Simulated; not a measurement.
```xyz
6
Lattice="3.4449 0.0000 0.0000 -1.7224 2.9834 0.0000 0.0000 0.0000 47.6195" Properties=species:S:1:pos:R:3 pbc="T T T"
Mo    0.0000    0.0000   20.2664
Te    0.0000    1.9889   22.1378
Te    1.7225    0.9944   18.3921
Mo    0.0000    0.0000   27.3531
Te    0.0000    1.9889   29.2274
Te    1.7225    0.9944   25.4817
```

Computed without spin polarisation.

Level of theory: DFT PBE+D3(BJ), scalar-relativistic, plane waves, PAW.

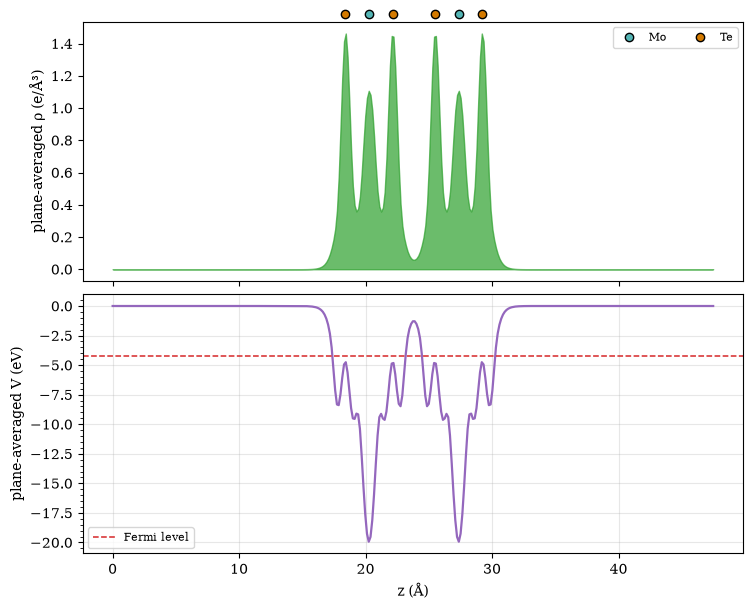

Te₂Mo (slab). Plane average of the electrostatic potential (local pseudopotential plus Hartree) felt by an electron and of the valence pseudo-density across the slab. Circles mark the heights of the atoms.

How far above the Fermi level of the calculation is the vacuum level?

Answer. 4.2 eV.

What are the slab's thickness and the vacuum gap?

Answer. The outermost nuclei are 10.8 Å apart, in 6 atomic planes; the empty part of the cell is 36.8 Å wide.

Cost: the PBE+D3(BJ) relaxation behind this (6 atoms in its input) took 29 s of wall time on 2 threads of AMD EPYC 9R45 (Zen 5), with a peak memory of 1 GiB. The host was shared with other jobs. The program was a development build.
